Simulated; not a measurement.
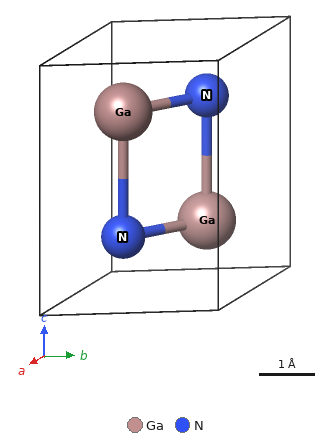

*The input geometry (ball-and-stick view of the cell of the calculation, seen slightly off an axis).*

Near neighbours in the crystal (not all of them lie inside the picture): Ga has 5 N at 1.91 to 2.38 Å; N has 5 Ga at 1.91 to 2.38 Å.

## Band-structure calculation, with input and output: GaN (part 1 of 2)

System: GaN (P6₃/mmc, 4 atoms in the cell).
Method: DFT, HSE06, plane waves, PAW, no spin polarisation (unnamed code).

The structure was built on a prototype by a generator. The geometry comes from this level: r2SCAN.

## Output
```
Warning: output.stress: scf.convergence.dr2_threshold = 1e-7 eV (the SCF's general default) is looser than the 4e-10 eV advised for a printed stress (1e-10 eV for each atom of the cell: 4). What an SCF threshold leaves in a stress goes as its square root, and in the free energy as the threshold itself, and one threshold admits the most on a small cell: of the crystals measured, under no hybrid functional and no lock of the moments, on runs that ended without the residual-converged pass, on stresses that held no estimate of that error, the worst erred by over 100 MPa in a component at 1e-7 eV an atom and by under 5 at 1e-10. Set scf.convergence.dr2_threshold to 4e-10 eV or tighter. The threshold is an SCF's pass mark: one that does not reach it within its budget of iterations ends unconverged, or closes short of it on a stop that the run arms, and scf.convergence.dr2_threshold's page says what that costs each kind of run
Warning: output.stress: scf.exx.energy_threshold = 1e-6 eV is looser than the 4e-8 eV advised for a stress under a hybrid functional (1e-8 eV for each atom of the cell: 4). Every SCF of the exchange loop can meet its threshold on dr2 while the loop round them stops early: no threshold on dr2 bounds what that leaves in the stress. Set scf.exx.energy_threshold to 4e-8 eV or tighter. The threshold is the loop's pass mark: a loop that does not reach it within its budget of cycles ends unconverged, and scf.exx.energy_threshold's page has the law
scf.n_extra_bands = 5 over 18 filled bands (N_el = 36.0): the run solves 23 bands
Engine: dft, aarch64-unknown-linux-gnu
Pseudopotentials: kind: paw
Pseudopotential: Ga, paw, valence charge 13, recommended cutoff 420 eV (normal), Ga.paw
Pseudopotential: N, paw, valence charge 5, recommended cutoff 420 eV (normal), N.paw
Functional definition: HSE06
  parameter a = 0.25
  parameter omega = 0.11/bohr
  exchange = pbe_x - a*pbe_x_sr(omega) + a*exact_x_sr(omega)
  correlation = pbe_c
davidson cushion auto → on  (no smearing: the cushion is to keep the highest requested band from converging to the state above it; pin scf.eigensolver.cushion to override)
Crystal: 4 atoms, lattice volume = 44.854 Å³
Basis set: ecut = 420 eV, 915 PW (Γ), exchange–correlation on 48×48×64 points (8 copies of the dense FFT grid, shifted against one another)
Bands: 23, of which v1, the nominal top of the filled ones, is band 18 counted from 1 (17 counted from 0)
Symmetry: 24 space group operations
Space group: P63/mmc (ITA 194), of the structure as read, at distance tolerance 3.6e-5 Å
k-points: 21 of 144
Non-local potential: Ga, projectors of the file, l = 0: 2, l = 1: 2, l = 2: 3, l = 3: 1
Non-local potential: N, projectors of the file, l = 0: 2, l = 1: 2, l = 2: 1
PAW form: soft (Blöchl's): semilocal exchange-correlation on the pseudo side does not see the compensation charge
PAW frozen core: Ga, regenerated for the run's functional, and the local potential with it (the file was generated under x = pbe(κ = 0.804, μ = 0.2195149727645171), c = pbe(β = 0.06672455060314922))
PAW frozen core: N, regenerated for the run's functional, and the local potential with it (the file was generated under x = pbe(κ = 0.804, μ = 0.2195149727645171), c = pbe(β = 0.06672455060314922))
PAW one-centre angular grid: Ga, 590 points (default); XC on 64 Gauss nodes
PAW one-centre angular grid: N, 110 points (default); XC on 64 Gauss nodes
Initial density: superposition of atomic densities (neutral atoms: chi_scale 0, normalization atom), corrected by the library's trained network
Initial wavefunctions: pseudopotential atomic-orbital guess
Functional: x = pbe(κ = 0.804, μ = 0.2195149727645171), c = pbe(β = 0.06672455060314922), warm-up for x = pbe(κ = 0.804, μ = 0.2195149727645171) + 0.25 (exact − pbe) at short range (hse, ω = 0.20786987370883472 Å⁻¹), c = pbe(β = 0.06672455060314922); HSE06 as pw.x's `hse` composes it (authors' and Libxc's form: `xc: wpbeh`)
SCF iter   1: F=—  HF=-8334.868602 eV  |F-HF|=—  |Δ(HF+E_count)|=         —  Δρ=3.47e-3  dr2=4.67e-3  ethr=1.77e-3  ⟨swp⟩=6.0  Hψ=2209  notcnv=0
preconditioner: auto → none  [insulator: Δε(μ)=1.471 eV  Ē_g=17.157 eV  n_scr=20 (ndim 8)  ℏωp=33.3 eV  f_vac=0.014]
SCF iter   2: F=—  HF=-8334.869251 eV  |F-HF|=—  |Δ(HF+E_count)|=   6.48e-4  Δρ=1.87e-3  dr2=1.09e-3  ethr=1.30e-5  ⟨swp⟩=4.3  Hψ=1469  notcnv=0  defer=1
iter 3 solved again at ethr=2.51e-7 eV; its pass at ethr=3.02e-6 eV (dr2=9.05e-5 eV) is discarded
SCF iter   3: F=-8334.869365 eV  HF=-8334.869165 eV  |F-HF|=2.00e-4  |Δ(HF+E_count)|=   8.59e-5  Δρ=6.28e-4  dr2=9.08e-5  ethr=2.51e-7  ⟨swp⟩=2.6  Hψ=2317  notcnv=0
SCF 1 stopped early in 3 iterations: F = -8334.869365 eV  dr2 = 9.08e-5
  greatest PAW one-centre occupation: 0.996 electrons in one spin orbital (limit 2), on the Ga atom at site 1 (counted from 0), in its partial waves of l = 2
Initial density: handed on by an earlier stage of this run
Initial wavefunctions: those handed on with the density
Functional: x = pbe(κ = 0.804, μ = 0.2195149727645171) + 0.25 (exact − pbe) at short range (hse, ω = 0.20786987370883472 Å⁻¹), c = pbe(β = 0.06672455060314922); HSE06 as pw.x's `hse` composes it (authors' and Libxc's form: `xc: wpbeh`)
Exchange kernel: α = 0.2500, screened, ω = 0.2079 Å⁻¹, Wigner–Seitz truncation, v(0) = 1044.3479 eV·Å³, q-mesh 6×6×4, nearest image of the exchange supercell L = 19.02 Å, pair-density grid 15×15×24, without the augmentation charges, whose exchange is taken in its separable form by FFT convolution over the k-point mesh (sized by the pseudopotential files, 20×20×32 at the most), smooth part of the exact exchange by density-matrix convolution
Frozen-core exchange: fock
SCF iter   1: F=—  HF=-8335.852434 eV  |F-HF|=—  |Δ(HF+E_count)|=         —  Δρ=1.81e-2  dr2=5.69e-2  ethr=2.52e-6  ⟨swp⟩=6.9  Hψ=2490  notcnv=0
preconditioner: auto → none  [insulator: Δε(μ)=2.574 eV  Ē_g=20.290 eV  n_scr=20 (ndim 8)  ℏωp=33.3 eV  f_vac=0.017]
SCF iter   2: F=—  HF=-8335.825136 eV  |F-HF|=—  |Δ(HF+E_count)|=   2.73e-2  Δρ=4.65e-3  dr2=6.28e-3  ethr=2.52e-6  ⟨swp⟩=4.0  Hψ=2020  notcnv=0
SCF iter   3: F=—  HF=-8335.842355 eV  |F-HF|=—  |Δ(HF+E_count)|=   1.72e-2  Δρ=4.46e-3  dr2=3.29e-3  ethr=2.52e-6  ⟨swp⟩=4.0  Hψ=1954  notcnv=0
SCF iter   4: F=—  HF=-8335.841808 eV  |F-HF|=—  |Δ(HF+E_count)|=   5.46e-4  Δρ=1.48e-3  dr2=3.41e-4  ethr=2.52e-6  ⟨swp⟩=3.0  Hψ=1300  notcnv=0
SCF iter   5: F=—  HF=-8335.842122 eV  |F-HF|=—  |Δ(HF+E_count)|=   3.14e-4  Δρ=4.89e-4  dr2=7.29e-5  ethr=8.84e-7  ⟨swp⟩=3.2  Hψ=1188  notcnv=0
SCF iter   6: F=-8335.842085 eV  HF=-8335.842101 eV  |F-HF|=1.62e-5  |Δ(HF+E_count)|=   2.08e-5  Δρ=1.57e-4  dr2=1.47e-5  ethr=1.95e-7  ⟨swp⟩=3.0  Hψ=1527  notcnv=0
SCF 2 stopped early in 6 iterations: F = -8335.842085 eV  dr2 = 1.47e-5
hybrid outer 1: dexx = +1.935e-2 eV, tail = 8.72e-5 eV
Exchange kernel: α = 0.2500, screened, ω = 0.2079 Å⁻¹, Wigner–Seitz truncation, v(0) = 1044.3479 eV·Å³, q-mesh 6×6×4, nearest image of the exchange supercell L = 19.02 Å, pair-density grid 15×15×24, without the augmentation charges, whose exchange is taken in its separable form by FFT convolution over the k-point mesh (sized by the pseudopotential files, 20×20×32 at the most), smooth part of the exact exchange by density-matrix convolution
Frozen-core exchange: fock
SCF iter   1: F=—  HF=-8335.841466 eV  |F-HF|=—  |Δ(HF+E_count)|=         —  Δρ=7.00e-5  dr2=2.22e-6  ethr=1.21e-6  ⟨swp⟩=3.0  Hψ=1146  notcnv=0
preconditioner: auto → none  [insulator: Δε(μ)=2.665 eV  Ē_g=20.131 eV  n_scr=20 (ndim 8)  ℏωp=33.3 eV  f_vac=0.025]
SCF iter   2: F=—  HF=-8335.841468 eV  |F-HF|=—  |Δ(HF+E_count)|=   2.38e-6  Δρ=2.49e-5  dr2=2.02e-7  ethr=5.81e-9  ⟨swp⟩=4.0  Hψ=1821  notcnv=0
SCF iter   3: F=—  HF=-8335.841468 eV  |F-HF|=—  |Δ(HF+E_count)|=   5.28e-8  Δρ=6.75e-6  dr2=2.71e-8  ethr=4.13e-10  ⟨swp⟩=3.1  Hψ=1471  notcnv=0
SCF iter   4: F=—  HF=-8335.841468 eV  |F-HF|=—  |Δ(HF+E_count)|=   1.88e-7  Δρ=1.10e-5  dr2=4.99e-8  ethr=1.87e-11  ⟨swp⟩=4.5  Hψ=1675  notcnv=0  defer=1
SCF iter   5: F=-8335.841468 eV  HF=-8335.841468 eV  |F-HF|=9.09e-12  |Δ(HF+E_count)|=   1.60e-8  Δρ=6.10e-7  dr2=2.10e-10  ethr=1.87e-11  ⟨swp⟩=4.0  Hψ=1523  notcnv=0
SCF 3 converged in 5 iterations: F = -8335.841468 eV  dr2 = 2.10e-10
  Residual-converged pass: ⟨swp⟩=2.8  Hψ=998  notcnv=0  max |occ|·‖R‖ = 2.4e-6 eV (tolerance 2.4e-6 eV)  dr2=2.12e-10  dr2_onsite=1.05e-10  max |Δocc| = 0.0e0
```

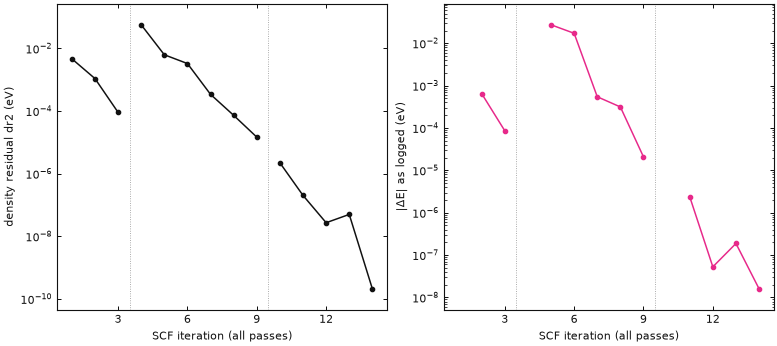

*Convergence of the self-consistent field: density residual dr2 and size of the energy change against the SCF iteration. The run starts with a semilocal functional; after that each stretch between dotted lines is one SCF of the hybrid functional between two exact rebuilds of the exchange operator by the outer loop. Early passes are stopped at a loose threshold.*

The passes take 3, 6 and 5 iterations.

```
hybrid outer 2: dexx = +1.194e-6 eV, tail = 2.63e-8 eV, Δε = 4.78e-3 eV (about 1.04e-4 eV left of the loop's levels)
the search or the solves at the SCF's close seem to have found levels that the self-consistency loop had missed (the run counts 1). By its estimate they hold under 1e-12 electrons; where the run keeps them, the occupations were computed again with them
NSCF: frozen V_eff on 6 k-points
hybrid SCF converged: 2 outer / 11 inner (+3 warm-up), last move |dexx| = 1.19e-6 eV, tail = 2.63e-8 eV
Stability not checked: this state was not tested for a lower state beside it, because the functional holds exact exchange (a hybrid, or Hartree-Fock), whose exchange loop this test does not read (fock_operator; see scf.lower_state_search)
Free energy (F): -8335.841468 eV
Frozen-core exchange: fock
Harris-Foulkes:  -8335.841468 eV  (|F-HF|=9.09e-12)
Internal energy: -8335.841468 eV  (E = F + TS)
E sigma→0 (E₀):  -8335.841468 eV
Fermi energy:    9.810367 eV
--- Per-component energies (eV) ---
  E_band       = -84.352695
  E_kinetic    = 493.820270
  E_local      = -3867.417870  (includes V_loc(G=0)·N_el)
  E_nonlocal   = 950.928619
  E_hartree    = 1789.680769
  E_xc         = -206.910988
  E_vxc        = -214.046488  (∫ρ·V_xc dr)
  E_exx        = -124.000609  (= α·E_x^exact, valence–valence)
  E_paw        = -4173.051620  (= ΣΔE_a)
  E_vpaw       = -778.998008  (= ΣTr[D̂ρ^β])
  E_aug_tail   = 0.000082  (compensation charges beyond the density's cutoff)
  E_ewald      = -3199.070319
  E_core_change = 0.180199  (= ΣΔE_core)
  E_smearing   = -0.000000  (= −TS)
  E_closure    = -0.000000  (closes the sum)
  Σ components = -8335.841468   (vs F -8335.841468, Δ=0.00e0)
--- Forces (eV/Å), atoms counted from 1 ---
  atom   1  Ga     0.00000000     0.00000000    -0.00000000
  atom   2  Ga    -0.00000000    -0.00000000     0.00000000
  atom   3  N     -0.00000000    -0.00000000     0.00000000
  atom   4  N      0.00000000     0.00000000     0.00000000
  max |Σ_I F_I| component: 3.93e-17 eV/Å
--- Stress (GPa, compression-positive) ---
       -0.214211       0.000000      -0.000000
        0.000000      -0.214211      -0.000000
       -0.000000      -0.000000      -0.306134
  P = ⅓ Tr σ = -0.2449 GPa (-2.449 kbar)
--- Band table (eV; the first three rows and the last of 21) ---
  k-point 0: bands = ["-8.5250", "-8.0092", "-6.6871", "-6.6871", "-6.6774", "-6.6774", "-6.5236", "-6.5236", "-6.4428", "-6.3801", "-6.3801", "-3.8415", "2.6523", "7.5321", "7.5321", "8.8165", "8.8165", "9.8104", "12.4761", "13.2613", "19.5660", "19.5660", "21.2003"]
  k-point 1: bands = ["-8.3400", "-7.9935", "-6.7025", "-6.7025", "-6.6906", "-6.6906", "-6.4864", "-6.4864", "-6.3900", "-6.3900", "-6.3447", "-4.6237", "3.8288", "7.7220", "7.7220", "8.3672", "8.6345", "8.6345", "13.7698", "13.8451", "19.5677", "19.5677", "20.3354"]
  k-point 2: bands = ["-8.0547", "-8.0547", "-6.7087", "-6.7087", "-6.7087", "-6.7087", "-6.4269", "-6.4269", "-6.4269", "-6.4269", "-5.7919", "-5.7919", "6.1047", "6.1047", "8.1811", "8.1811", "8.1811", "8.1811", "14.7661", "14.7661", "19.2558", "19.2558", "19.9970"]
  k-point 20: bands = ["-7.5991", "-7.5991", "-6.7014", "-6.7014", "-6.5040", "-6.5040", "-6.4880", "-6.4880", "-6.4576", "-6.4576", "-4.1350", "-4.1350", "2.1956", "2.1956", "4.2533", "4.2533", "9.1597", "9.1597", "16.6974", "16.6974", "18.7305", "18.7305", "19.8071"]
```

Run time: the HSE06 single point behind this (4 atoms in its input) needed 1.9 min of wall time on 2 threads of Arm Neoverse N1, with a peak memory of 1.2 GiB. The command was `dft run input.yaml --threads 2 --pin off --max-ram 2211MiB --backend cpu --events-out ev --progress --plain --runs-dir out`. The host was shared with other jobs. The unnamed code was a development build.
